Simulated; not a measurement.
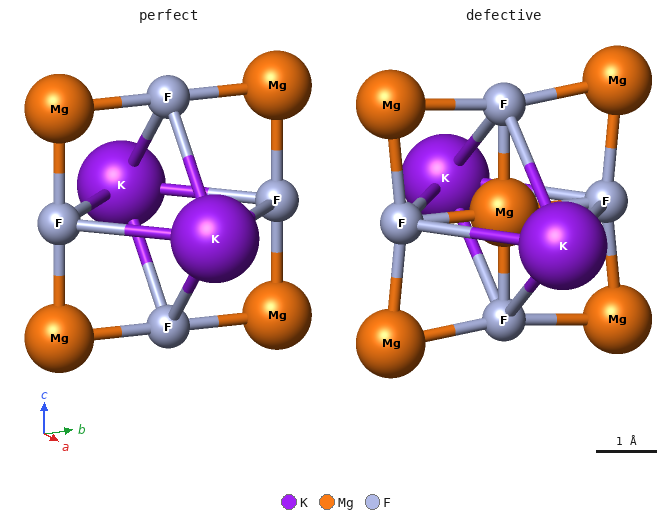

Left: perfect KMgF$_{3}$. Right: the same region with one point defect, after relaxing the atoms in a supercell of 40 sites. Style: ball-and-stick. Shown: the atoms within 3.3 Å of one point, slightly off an axis.

All numbers below come from an electronic-structure code, DFT, PBEsol, PAW, plane waves. Set-up: plane-wave cutoff 420 eV; k-point mesh 1 × 1 × 1; mesh shifted by (0.25, 0.25, 0.25); no spin polarisation. Fermi-Dirac smearing of 0.01 eV. A uniform background neutralises the charged cell. The axes drawn are those of the host's conventional cell.

What kind of defect was made?

An extra magnesium atom is put between the host's atoms (an interstitial).

The charge state of the cell is +2.

What does the relaxation do around it?

The Mg atom starts at a place that has, in the undisturbed host, about 2 K at 1.99 to 2.00 Å, 4 F at 1.99 to 2.00 Å around it and ends with 4 F at 1.87 Å. Of the host's atoms, a potassium atom moves furthest from its site, by 0.52 Å. The Mg atom itself moves about 0.06 Å from where it was put, the exact value depending on how a shift of the host is counted.

Limits of the set-up: the periodic images lie only 8.0 Å apart, so the values are limited by the cell's size; the cell is charged, on a uniform background, and energies carry no finite-size correction.

Time and hardware: the PBEsol relaxation behind this (41 atoms in its input) took 47 s of wall time on 8 threads of Arm Neoverse N1. Launch command: `dft run in.yaml --threads 8 --pin off --max-ram 13300MiB --runs-dir r --events-out ev --progress --plain`. The machine was shared with other jobs. The program was a development build.
